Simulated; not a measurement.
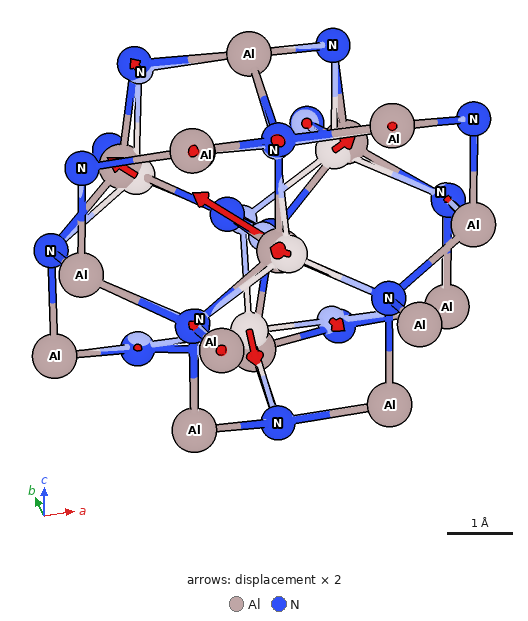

This is a relaxation of a defect cell of composition Al48N49 (cell charge +1). The starting structure is drawn faded, the final one solid; red arrows show the displacements, 2 times their true length.

A ball-and-stick model of the atoms within 4.2 Å of the atom that moves most (axes of the cell of the calculation (origin shifted)), seen from a free direction.

These are results of DFT, PBEsol, PAW, plane waves, not measurements. (plane-wave cutoff 420 eV; k-point mesh 1 × 1 × 1; mesh shifted by (0.25, 0.25, 0.25); collinear spin; atoms relaxed in a fixed cell; force threshold 0.03 eV/Å; at most 80 steps)

**Atoms of which element are displaced furthest, and by how much?**

Nitrogen: up to 0.74 Å, against 0.38 Å for aluminium.

**What happened in the run?**

The energy falls by 5.254 eV per cell of the calculation in 8 geometry steps. The largest force component goes from 14 to 0.0054 eV/Å. The atom that moves furthest is an N atom (0.74 Å roughly along [−3 3 1]). By element the largest moves are N 0.74 Å, Al 0.38 Å. The cell doesn't change. Some distances before and after: Al–N 1.822 → 2.582 Å, Al–N 2.396 → 1.888 Å, Al–N 1.542 → 1.882 Å, N–N 1.494 → 1.276 Å. New near contacts form: Al–N (2.40 → 1.89 Å). Near contacts open: Al–N (1.82 → 2.58 Å). Among the angles between lasting bonds that change: Al–N–N 177.4° → 113.0°, Al–N–N 92.2° → 117.4°, N–Al–N 126.8° → 104.5°. Cost: 8.3 s on 1 × NVIDIA GB200 with 8 threads of Arm Neoverse-V2, peak memory 2 GiB.

Limits of the set-up: the cell is charged, on a uniform background, and energies carry no finite-size correction.
